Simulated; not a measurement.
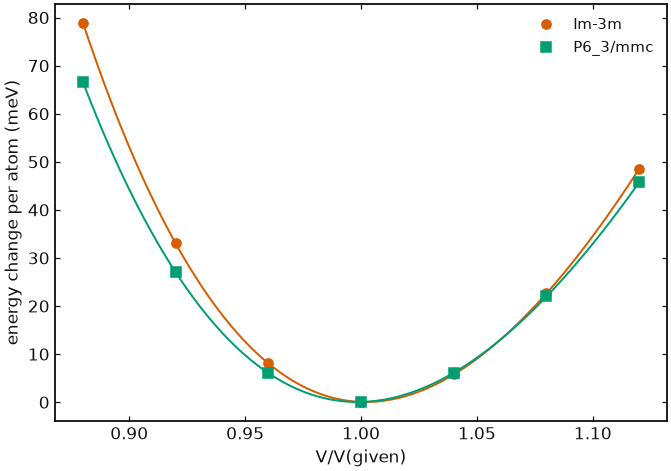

The figure shows the energy change per atom against V/V(given), with one curve for each structure, for Si. Each energy curve has its own zero, so the curves don't rank the structures.

Method: plane-wave DFT, scalar-relativistic PAW made under PBE with cores redone for the functional, no dispersion; the given relaxed cell is scaled uniformly, energy at zero smearing counts from the unscaled cell, pressure at the given Fermi-Dirac smearing is positive in compression. Level: RPBE, no spin polarisation.

- wave cutoff: 420 eV
- smearing width: 0.1 eV

Settings that differ: Im-3m: k mesh 16×16×16; P6_3/mmc: k mesh 15×15×4; V(given) differs: Im-3m 14.80 Å³/atom, P6_3/mmc 14.62 Å³/atom.

Give the values behind the plot as a table.

Im-3m:
```tsv
V/V(given)	energy change per atom (meV)
0.88	78.92
0.92	33.06
0.96	8.07
1.00	0.00
1.04	5.77
1.08	22.66
1.12	48.52
```

P6_3/mmc:
```tsv
V/V(given)	energy change per atom (meV)
0.88	66.59
0.92	27.05
0.96	6.07
1.00	0.00
1.04	6.10
1.08	22.02
1.12	45.71
```

Cost: 14 timed runs behind this (RPBE equation of state) took 0.39 to 3.4 s of wall time each (median 1.3 s), on 2 threads of AMD EPYC 9R45 (Zen 5) or Intel Xeon Platinum 8488C (Sapphire Rapids). The hosts were shared, so the times are rough. The program was a development build.
